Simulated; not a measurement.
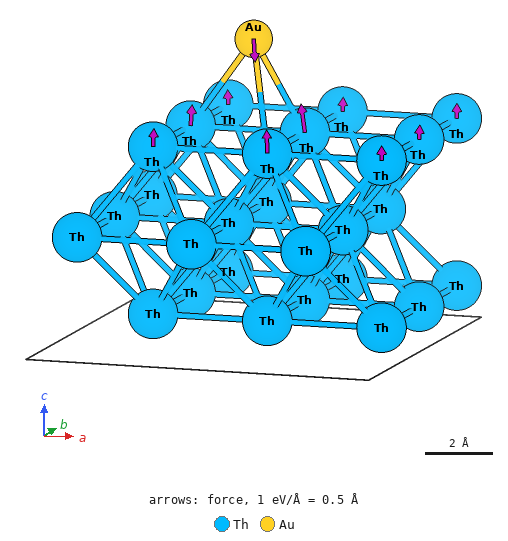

Starting geometry of a slab of composition Th27Au with the computed forces as purple arrows. Style: ball-and-stick. Shown: the cell of the calculation, outlined in the plane, without the vacuum (origin shifted), slightly off an axis.

It is Au on Th(100), set down by a guess. The run prepares the start of a later molecular dynamics calculation, from a guessed geometry. 9 atoms are held fixed.

Theory: DFT PBE, scalar-relativistic, plane waves, PAW. Set-up: plane-wave cutoff 420 eV; k-point mesh 1 × 1 × 1; occupations fermi dirac; smearing width 0.15 eV; no spin polarisation; atoms relaxed in a fixed cell; force threshold 0.08 eV/Å; at most 25 steps.

Is this structure relaxed? If not, where do the atoms go?

It isn't relaxed: the largest force vector, on a Th atom, is 1.83 eV/Å. The final displacements follow the starting forces only in part (cosine between the two patterns 0.78). Over 8 accepted moves (9 points after the start) the energy falls by 3.300 eV per cell of the calculation. The largest force component goes from 1.8 to 0.076 eV/Å. 1 step only repeated the SCF at the same geometry. The largest move is that of the Au atom, 1.32 Å at 33° to the normal (−c side). By element the largest moves are Au 1.32 Å, Th 0.49 Å. The lattice vectors keep their values. Some distances before and after: Au–Th 4.476 → 3.060 Å, Au–Th 4.103 → 3.060 Å, Au–Th 3.938 → 3.050 Å, Au–Th 3.507 → 3.033 Å. New near contacts form, among them: Au–Th (4.48 → 3.06 Å). Bond angles that change, for instance: Th–Au–Th 78.3° → 122.8°, Th–Au–Th 55.7° → 77.0°, Th–Au–Th 57.3° → 77.4°. The run took 120 s on 4 threads of Intel(R) Xeon(R) Platinum 8488C (Sapphire Rapids) (shared host), peak memory 2.2 GiB.

Limits of the set-up: the k-point mesh may be coarse for a cell with partly filled bands; the program's low-accuracy preset was used.
